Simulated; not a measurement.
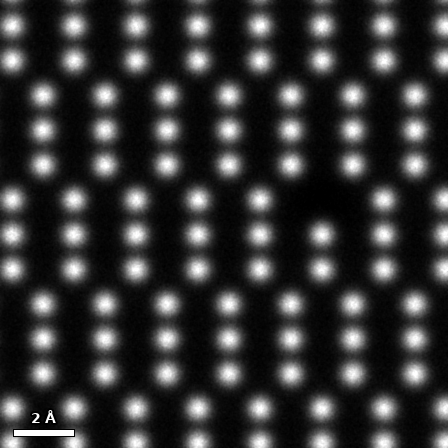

Dark-field STEM-like image of Cu (P6/mmm, No. 191) along [101]. Simulated incoherent Z contrast: every atom adds Z^1.7 spread by a probe of 0.62 Å full width; channelling and multiple scattering are left out. The probe carries 25 % of its weight in a tail 2.5 times as wide. Shot noise was added.

The sample is 1 repeat (4.7 Å) thick. One point defect was put into the perfect crystal, without relaxing the atoms around it. Brightness is counted from the darkest point of the image. Host structure: the geometry relaxed with DFT r2SCAN, scalar-relativistic, plane waves, PAW; the starting structure was generated, so it need not be a known form of this composition.

Q: Where is the defect (in Å from the left and the top edge), and what does its contrast suggest?

A: At about 11 Å from the left and 7 Å from the top. The column has all but vanished there, which points to a vacancy or a much lighter atom. The column holds 1 atom (Cu) through the sample, and one Cu atom is missing, so its peak vanishes.

The r2SCAN cell relaxation behind this (3 atoms in its input) took 3 min (wall time) on one thread (processor not recorded). The program was a development build.
